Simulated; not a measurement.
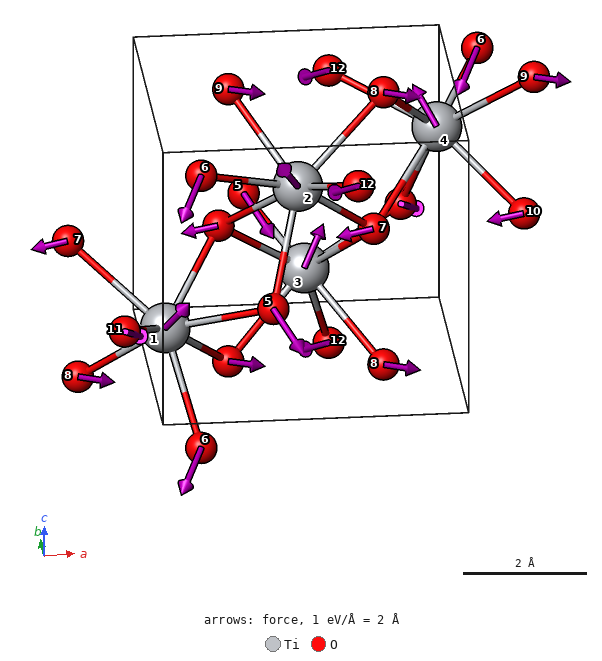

Starting geometry of solid TiO2 (built on the polar orthorhombic host type) with the computed forces as purple arrows. Style: ball-and-stick. Shown: the cell of the calculation, from a free direction.

Level of theory: DFT, PBE, plane waves, PAW.

Input file:
```yaml
crystal:
  lattice:
    - [5.00593986, 0.0, 0.0]
    - [0.0, 4.80002336, 0.0]
    - [0.0, 0.0, 4.82680248]
  atoms:
    - { symbol: Ti, position: [0.033006, 0.26747918, 0.24144035] }
    - { symbol: Ti, position: [0.466994, 0.26747918, 0.74144035] }
    - { symbol: Ti, position: [0.533006, 0.73252082, 0.24144035] }
    - { symbol: Ti, position: [0.966994, 0.73252082, 0.74144035] }
    - { symbol: O, position: [0.36787255, 0.0713546, 0.37926726] }
    - { symbol: O, position: [0.13212745, 0.0713546, 0.87926726] }
    - { symbol: O, position: [0.73394852, 0.46011695, 0.49229239] }
    - { symbol: O, position: [0.76605148, 0.46011695, 0.99229239] }
    - { symbol: O, position: [0.26605148, 0.53988305, 0.99229239] }
    - { symbol: O, position: [0.23394852, 0.53988305, 0.49229239] }
    - { symbol: O, position: [0.86787255, 0.9286454, 0.37926726] }
    - { symbol: O, position: [0.63212745, 0.9286454, 0.87926726] }
kpoints:
  mp_grid: { grid: [6, 6, 6] }
hamiltonian:
  xc: pbe
scf:
  occupations: { method: fermi_dirac, width: 0.02 }
relax:
  f_tol: 0.005
  cell: {}
```

### Is this structure relaxed? If not, where do the atoms go?

It isn't relaxed: the largest force vector, on O atoms, is 0.52 eV/Å. The final displacements follow the starting forces only in part (cosine between the two patterns 0.47). The largest moves relative to the cell, 0.67 Å, are those of O7, O8, O9 and O10. O8 goes along [2 1 1]. Largest moves by element: O 0.67 Å, Ti 0.30 Å. The volume changes by +8.3 %, with a 5.006 → 5.574 Å (+11.3 %), b 4.800 → 4.579 Å (−4.6 %), c 4.827 → 4.923 Å (+2.0 %). Some distances before and after: Ti1–O7 2.136 → 3.204 Å, Ti1–O8 2.022 → 1.875 Å, Ti1–O5 2.034 → 2.128 Å, Ti1–Ti2 3.247 → 3.158 Å. Bonds break: Ti1–O7 (2.14 → 3.20 Å), Ti2–O8 (2.14 → 3.20 Å), Ti3–O10 (2.14 → 3.20 Å), Ti4–O9 (2.14 → 3.20 Å). Bond angles that change, for instance: O7–Ti3–O12 132.9° → 161.1°, O5–Ti3–O7 122.8° → 94.8°, Ti1–O8–Ti3 107.9° → 128.5°. The space group (tolerance 0.01 Å) goes from Pca2_1 (No. 29) to Pbcn (No. 60). Over 14 accepted moves (18 points after the start) the energy falls by 105 meV per atom. The largest force component goes from 0.41 to 0.00014 eV/Å. The pressure goes from −3.73 to 0.00 GPa. The line search rejected the trial step at point 8 of the run, counted from 0. The SCF was repeated 3 times at an unchanged geometry on a basis and grid sized afresh for the cell, which shifted the energy by 11.6 meV per atom at most.

Time and hardware: the PBE relaxation behind this (12 atoms in its input) took 29 s of wall time on one NVIDIA H100 GPU, with 2 threads of AMD EPYC 7R13 (Zen 3). The machine was shared, so the time is rough. The program was a development build.
